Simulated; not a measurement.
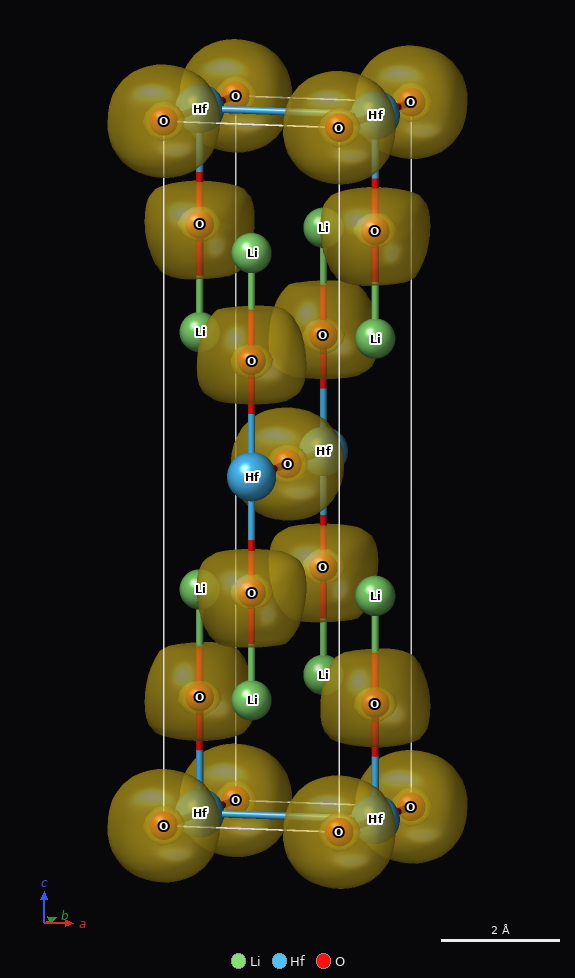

*Li2HfO3. Isosurface of the ELF at 0.65 (yellow), seen slightly off an axis. Core shells and regions of very low density are left out. Sticks mark near contacts.*

Space group Immm; a cell that goes back to a database of computed crystals (as listed there, or changed since), not necessarily the ambient phase; started from the Ca2CuO3-71 prototype, which need not be the ambient phase.

These are results of DFT, r2SCAN+rVV10, plane waves, PAW, not measurements.

**Identify the bonds, lone pairs and shells in this picture.**

The surface consists of six regions wrapped around O (the valence shell of each), counted in one cell of 12 atoms. Regions shared between cells count once.

Values along some short contacts:
Li–O (1.84 Å): the ELF peaks at about 0.90 in the valence shell of O, 0.7 Å from its nucleus, and falls to about 0 next to Li (an ionic contact with no shared pair). Hf–O (1.98 Å): the ELF peaks at about 0.85 in the valence shell of O, 0.6 Å from its nucleus, and drops to about 0.20 between the two atoms; no localised pair shows between them.

Cost: the r2SCAN+rVV10 single point behind this (6 atoms in its input) took 66 s of wall time on 2 threads of Intel Xeon at 2.7 GHz, with a peak memory of 1.1 GiB. Command: `dft run input.yaml --threads 2 --pin off --max-ram 2211MiB --backend cpu --events-out ev --progress --plain --runs-dir out`. The host was shared, so the time is rough. The program was a development build.
